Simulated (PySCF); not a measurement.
**C$_{4}$H$_{6}$O (methyl vinyl ketone): density, localisation and related maps**

Input

```
{"job": {"kind": "sp", "xc": "wB97X", "basis": "ma-def2-TZVP", "d3": "d3bj", "grid": 2}, "charge": 0, "multiplicity": 1}
C     -2.028991    -0.065638     0.234385
C     -0.808357    -0.280282    -0.263181
C      0.394385     0.324478     0.386810
C      1.722916     0.022576    -0.257299
O      0.299517     1.017189     1.375086
H     -2.136208     0.560055     1.125772
H     -2.926831    -0.493155    -0.217282
H     -0.658037    -0.899506    -1.153380
H      1.894938    -1.065423    -0.282205
H      2.528779     0.514449     0.300436
H      1.725909     0.369422    -1.303112
```

Run with:

```sh
OMP_NUM_THREADS=1 python redox_run.py task.json out
```

Geometry: PBE0-D3(BJ)/def2-SVP.

Theory: DFT single point, gas phase, functional wB97X in PySCF 2.14.0, density-fitted response routines.

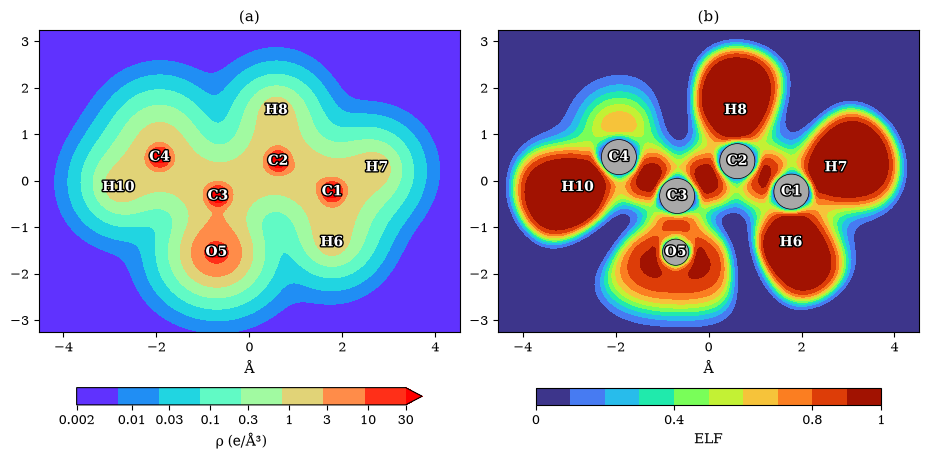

Figure 1. (a) total electron density; (b) ELF on the plane of atoms C1, C2 and H8. Grey discs cover the atomic cores in the ELF map.

> What do the fields say about this system?

- The plane passes through C, O and H nuclei.
- C–O (1.21 Å): the density is about 3.4 e/Å³ at the midpoint; the ELF peaks at about 0.85 between the atoms (a multiple bond).
- C–C (1.34 Å): ρ at the midpoint is about 2.4 e/Å³; the ELF peaks at about 0.95 between the atoms; a multiple bond.
- C–H (1.09 Å): the density is about 2 e/Å³ at the midpoint; the ELF climbs to about 1 towards the hydrogen, as it does in any bond to H: a covalent bond by its length.
- C–C (1.49 Å): ρ is about 1.8 e/Å³ halfway; the ELF peaks at about 0.95 between the atoms, as expected for a shared electron pair.
- The ELF also peaks beside O5, away from the bonds: lone-pair regions.

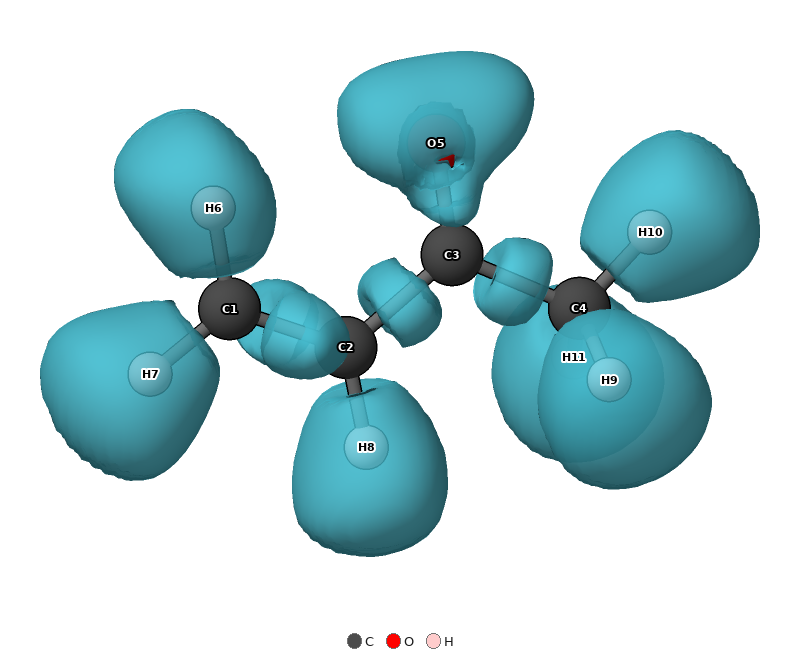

Figure 2. Isosurface of the electron localisation function at 0.75 (cyan), seen at an oblique angle. Core shells and regions of very low density are left out.

> Describe the localisation domains.

At this value the surface marks out three regions between bonded C–C atoms (shared pairs), six regions around hydrogen nuclei and one region on O in which the atom's valence shell and bonds are merged.

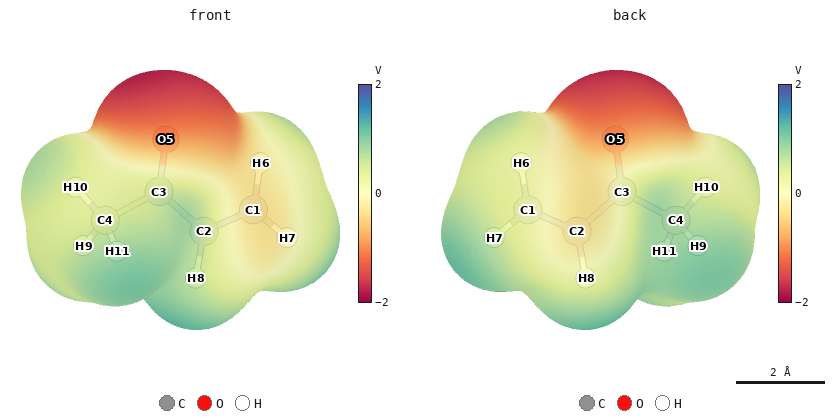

Figure 3. The electrostatic potential painted on the density surface at 0.002 e/bohr³, seen from the front and from behind; red is negative and blue positive.

> Where is the surface potential most negative and most positive?

The most negative region (about −1.8 V, or −42 kcal/mol for a unit charge) lies over O5, the most positive (about +1.2 V, or +28 kcal/mol for a unit charge) over H7 and H8. O5 is a likely acceptor of a hydrogen bond.

Timing: the PySCF run behind this (11 atoms in its input) needed 14 s on one thread of Arm Neoverse V1, with a peak memory of 0.66 GiB. The host was shared, so the time is rough.
